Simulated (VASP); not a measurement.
**What a change does: geometry relaxation on AgO**

System: AgO (Pm-3m, 2 atoms in the cell).
Method of run A: Kohn-Sham DFT of a periodic cell, PBE with D4, VASP PAW PBE potentials, recommended, no spin polarisation (VASP 6.6.1).

The structure was built on a prototype by a generator; it need not be a known phase. 

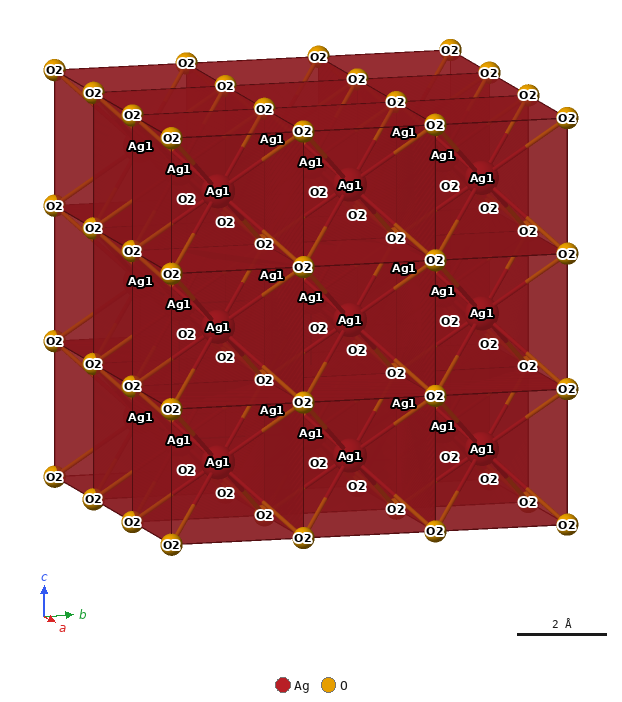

The input geometry (polyhedral view of the cell of the calculation, repeated 2 × 2 × 2, seen slightly off an axis; polyhedra are completed across the faces of the cell; atoms are numbered from 1 in the order of the input).

### INCAR, run A
```
  PREC = Accurate
  ENCUT = 600
  EDIFF = 1E-6
  ISMEAR = -1
  SIGMA = 0.1
  LREAL = F
  LASPH = T
  NELM = 100
  ALGO = Normal
  ISIF = 3
  LWAVE = F
  LCHARG = F
  GGA = PE
  IVDW = 13
  IBRION = 2
  NSW = 60
  EDIFFG = -0.01
```

### KPOINTS, run A
```
Automatic mesh
0
Gamma
  6 6 6
```

### POSCAR, run A
```
AgO
1.0
    3.1082690000      0.0000000000      0.0000000000
    0.0000000000      3.1082690000      0.0000000000
    0.0000000000      0.0000000000      3.1082690000
Ag O
1 1
Direct
    0.0000000000      0.0000000000      0.0000000000
    0.5000000000      0.5000000000      0.5000000000
```

Launched with:
```bash
cat potpaw_PBE.64/Ag/POTCAR potpaw_PBE.64/O/POTCAR > POTCAR
mpirun -np 1 vasp_std > vasp.out
```

Hardware: 1 thread of Intel Xeon (Emerald Rapids), 360 GiB of memory available, shared host.

### OSZICAR and lines of OUTCAR (run A)
```
N       E                     dE             d eps       ncg     rms          rms(c)
DAV:   1     0.101471555278E+03    0.10147E+03   -0.94449E+03   488   0.145E+03
DAV:   2    -0.437914187284E+01   -0.10585E+03   -0.97186E+02   548   0.298E+02
DAV:   3    -0.886930585998E+01   -0.44902E+01   -0.44028E+01   512   0.653E+01
DAV:   4    -0.889017286869E+01   -0.20867E-01   -0.20864E-01   532   0.514E+00
DAV:   5    -0.889029637120E+01   -0.12350E-03   -0.12350E-03   504   0.387E-01    0.102E+01
DAV:   6    -0.896364684143E+01   -0.73350E-01   -0.23533E+01   536   0.583E+01    0.140E+01
DAV:   7    -0.677730897983E+01    0.21863E+01   -0.30208E+00   496   0.234E+01    0.403E+00
[...]
DAV:   9    -0.705889463877E+01   -0.37049E-06   -0.67255E-06   476   0.270E-02
   2 F= -.78214353E+01 E0= -.77739180E+01  d E =-.499580E+00
       N       E                     dE             d eps       ncg     rms          rms(c)
DAV:   1    -0.706655113936E+01   -0.76569E-02   -0.72753E-02   480   0.353E+00    0.418E-01
DAV:   2    -0.706278524750E+01    0.37659E-02   -0.90666E-03   480   0.140E+00    0.198E-01
DAV:   3    -0.706255527298E+01    0.22997E-03   -0.74803E-04   484   0.338E-01    0.915E-02
DAV:   4    -0.706250573395E+01    0.49539E-04   -0.14970E-04   480   0.241E-01    0.855E-02
DAV:   5    -0.706249305276E+01    0.12681E-04   -0.38080E-05   500   0.734E-02    0.794E-03
DAV:   6    -0.706249227838E+01    0.77438E-06   -0.21584E-06   384   0.156E-02
   3 F= -.78216548E+01 E0= -.77740058E+01  d E =-.499799E+00
[... from OUTCAR:]
  energy without entropy =       -6.96719422  energy(sigma->0) =       -7.01484325
 E-fermi :   6.4617     XC(G=0): -12.4488     alpha+bet :-13.0575
  external pressure =       -0.12 kB  Pullay stress =        0.00 kB
  free  energy   TOTEN  =        -7.8216548140 eV
  energy  without entropy=       -7.7263567547  energy(sigma->0) =       -7.77400578
```

For run B the input was changed thus:
```diff
-  LREAL = F
-  LASPH = T
+  LREAL = False
+  LASPH = True
-  LWAVE = F
-  LCHARG = F
+  LWAVE = False
+  LCHARG = False
-  IVDW = 13
```

Predict how the results change.

The total energies belong to different models, so their difference says nothing on which is more stable or more accurate. The volume per atom goes from 11.66 to 12.05 Å³. The number of SCF iterations is the same.

### OSZICAR and lines of OUTCAR (run B)
```
N       E                     dE             d eps       ncg     rms          rms(c)
DAV:   1     0.101471555278E+03    0.10147E+03   -0.94449E+03   488   0.145E+03
DAV:   2    -0.437914187284E+01   -0.10585E+03   -0.97186E+02   548   0.298E+02
DAV:   3    -0.886930585998E+01   -0.44902E+01   -0.44028E+01   512   0.653E+01
DAV:   4    -0.889017286869E+01   -0.20867E-01   -0.20864E-01   532   0.514E+00
DAV:   5    -0.889029637120E+01   -0.12350E-03   -0.12350E-03   504   0.387E-01    0.102E+01
DAV:   6    -0.896364684143E+01   -0.73350E-01   -0.23533E+01   536   0.583E+01    0.140E+01
DAV:   7    -0.677730897983E+01    0.21863E+01   -0.30208E+00   496   0.234E+01    0.403E+00
[...]
DAV:   9    -0.707318379602E+01   -0.19670E-06   -0.26777E-06   460   0.174E-02
   2 F= -.70731838E+01 E0= -.70244823E+01  d E =-.362726E+00
       N       E                     dE             d eps       ncg     rms          rms(c)
DAV:   1    -0.707511043113E+01   -0.19268E-02   -0.31868E-02   480   0.232E+00    0.281E-01
DAV:   2    -0.707342441403E+01    0.16860E-02   -0.41892E-03   480   0.939E-01    0.126E-01
DAV:   3    -0.707333901574E+01    0.85398E-04   -0.31986E-04   480   0.226E-01    0.580E-02
DAV:   4    -0.707331654091E+01    0.22475E-04   -0.71741E-05   480   0.165E-01    0.552E-02
DAV:   5    -0.707331704702E+01   -0.50611E-06   -0.18098E-05   496   0.505E-02    0.585E-03
DAV:   6    -0.707331663312E+01    0.41390E-06   -0.98576E-07   252   0.106E-02
   3 F= -.70733166E+01 E0= -.70247150E+01  d E =-.362858E+00
[... from OUTCAR:]
  free energy    TOTEN  =        -7.07331663 eV
  energy without entropy =       -6.97611340  energy(sigma->0) =       -7.02471502
 E-fermi :   5.9768     XC(G=0): -12.2478     alpha+bet :-12.6280
  free  energy   TOTEN  =        -7.0733166331 eV
  energy  without entropy=       -6.9761133997  energy(sigma->0) =       -7.02471502
```

### The two runs side by side

| quantity | run A | run B |
| --- | --- | --- |
| outcome | converged | converged |
| free energy per atom (eV) | −3.9108 | −3.5367 |
| energy per atom, smearing taken to zero (eV) | −3.8870 | −3.5124 |
| gap on the mesh (eV) | 0.00 | 0.00 |
| pressure (GPa) | −0.01 | −0.09 |
| volume per atom (Å³) | 11.66 | 12.05 |
| largest force (eV/Å) | 0.000 | 0.000 |
| SCF iterations | 28 | 28 |
| irreducible k-points | 20 | 20 |

For both runs: The cell holds an odd number of electrons but the run has no spin polarisation, so it comes out as a metal. The volume changed by more than 5 % on the plane waves of the start, so the result carries a basis error; a second relaxation from the end is advised.

Wall-clock times with 2 atoms in the input: PBE cell relaxation, 15 s; PBE+D4 cell relaxation, 17 s. They ran on one MPI rank of Intel Xeon Platinum 8559C (Emerald Rapids). The times give a sense of scale, and aren't a controlled comparison. The machines were shared with other jobs, which can slow a run.
